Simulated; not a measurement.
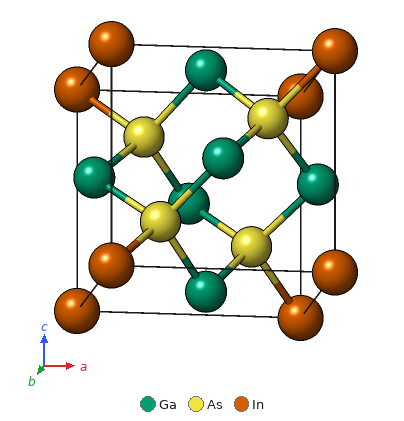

Figure: ball-and-stick view from a general direction. The lines enclose the conventional unit cell; boundary atoms appear with their images.

InGa3As4, space group P-43m (No. 215), a = 5.78 Å, b = 5.78 Å, c = 5.78 Å, α = 90.00°, β = 90.00°, γ = 90.00°.

The numbers come from difference of finished runs, DFT, r2SCAN, plane waves, PAW, using E_cut = 500 eV.

### Does it come out as a metal, or with a gap?

A semiconductor at this level, with a gap of 0.56 eV.

The structure was taken from a structure type filled with these elements by a generator (whether the compound takes this form wasn't checked). Earlier steps of the study, as a rule a relaxation of our own, may have changed the cell and positions, so they can lie some per cent off the listed ones. A calculation with the program used it as input.
